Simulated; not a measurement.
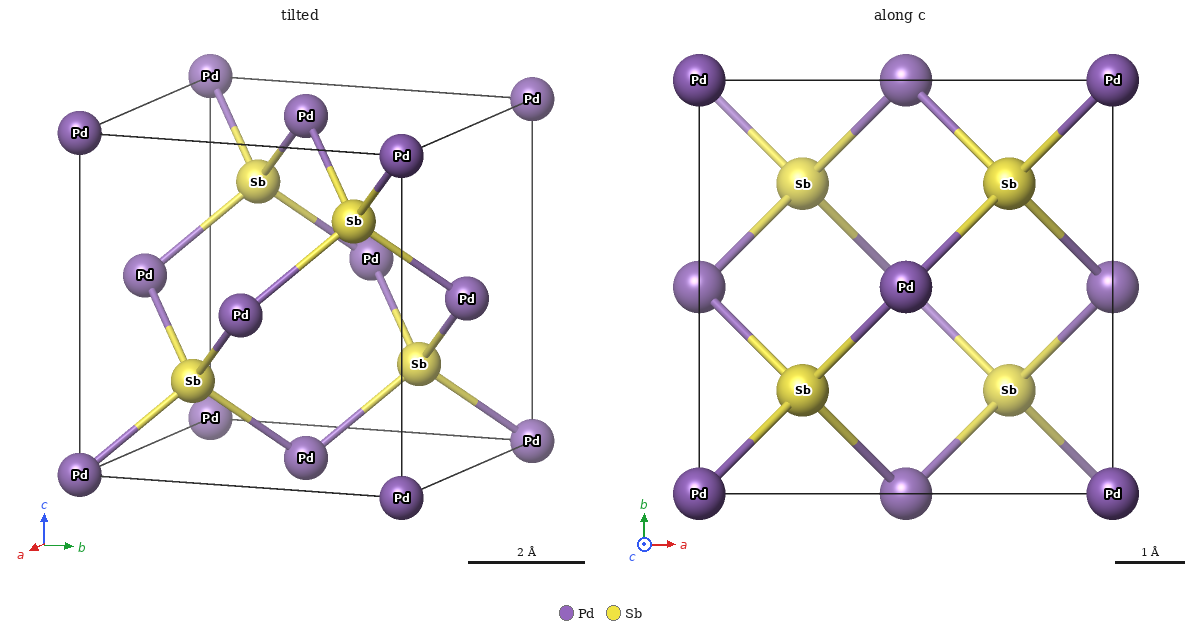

The figure gives a ball-and-stick picture of the atoms, viewed slightly off an axis and along the c axis. The wireframe shows the conventional unit cell. Cell: a = 6.02 Å, b = 6.02 Å, c = 6.02 Å, α = 90.00°, β = 90.00°, γ = 90.00°.

It goes back to a structure type filled with these elements by a generator (whether the compound takes this form wasn't checked). Earlier steps of the study, as a rule a relaxation of our own, may have changed the cell and positions, so they can lie some per cent off the listed ones. It was run through an electronic-structure code as a DFT input.

### Summary of the structure:

Formula: SbPd. Symmetry: F-43m (No. 216), face-centred cubic lattice. In terms of structure types, this is zinc blende (sphalerite type). In the cell are 4 Sb, 4 Pd, which makes 4 formula units. Each Pd has four Sb in a tetrahedral arrangement at about 2.6 Å. Each Sb is bonded to four Pd in a tetrahedral arrangement at about 2.6 Å. The bonds build a three-dimensional framework.

Theory: DFT PBE, scalar-relativistic, plane waves, PAW. Numerical settings: E_cut = 420 eV, k-points about 0.15 Å⁻¹ apart, Gaussian smearing of 0.05 eV, no spin polarisation.

### What does the calculation say: metal or gapped?

A metal: bands cross the Fermi level.

### What does a Bader analysis give?

Sb +0.48 e; Pd -0.48 e.

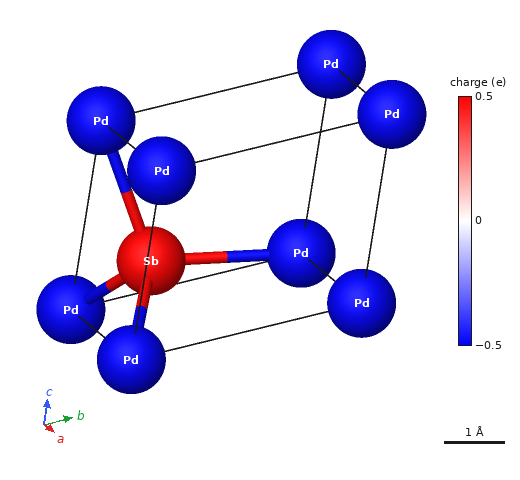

The atoms coloured by those charges. The run's cell of 2 atoms is drawn, so axes and origin can differ from the first picture.

### Has the structure come to rest?

Yes. All forces vanish to within 0.01 eV/Å. The pressure is 0.0 GPa, close to zero.

Run time: the PBE single point behind this (2 atoms in its input) took 27 s of wall time on 2 threads of Arm Neoverse V1, with a peak memory of 0.44 GiB. Command: `dft run input.yaml --threads 2 --pin off --max-ram 2662MiB --backend cpu --events-out ev --progress --plain --runs-dir out`. The host was shared, so the time is rough. The program was a development build.
